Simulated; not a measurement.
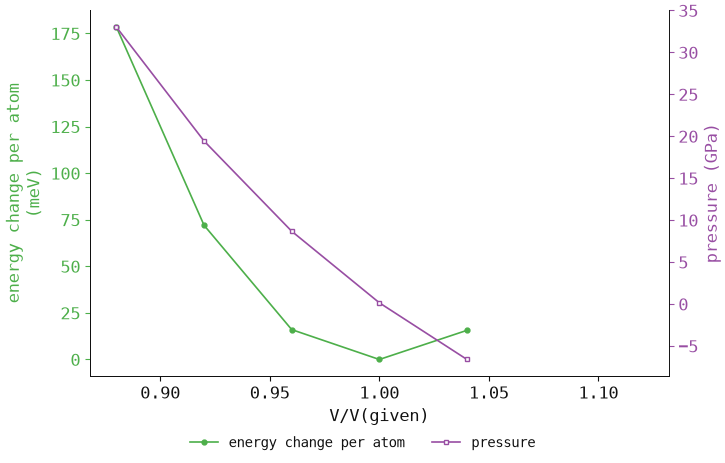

The plot gives the computed energy change per atom and pressure against V/V(given) for Ru, space group Pm-3m (No. 221).

Starting cell:
```
Ru
1.0
     2.55399    0.00000    0.00000
     0.00000    2.55399    0.00000
     0.00000    0.00000    2.55399
Ru
1
Direct
  0.00000 0.00000 0.00000
```

Computed with an electronic-structure code: plane-wave DFT, scalar-relativistic PAW made under PBE with cores redone for the functional, no dispersion; the given relaxed cell is scaled uniformly, energy at zero smearing counts from the unscaled cell, pressure at the given Fermi-Dirac smearing is positive in compression. Level: BLYP, no spin polarisation.

- wave cutoff: 420 eV
- smearing width: 0.1 eV
- k mesh: 14×14×14

V(given) is 16.66 Å³/atom.

The points at V/V(given) 1.08 and 1.12 are left out of the plot. What values does the calculation give there?

| V/V(given) | energy change per atom (meV) | pressure (GPa) |
| --- | --- | --- |
| 1.08 | 56 | −11.94 |
| 1.12 | 117 | −16.12 |

Cost: 7 timed runs behind this (BLYP equation of state) needed 0.7 to 1.5 s of wall time each (median 0.73 s), on 2 threads (processor not recorded). The program was a development build.
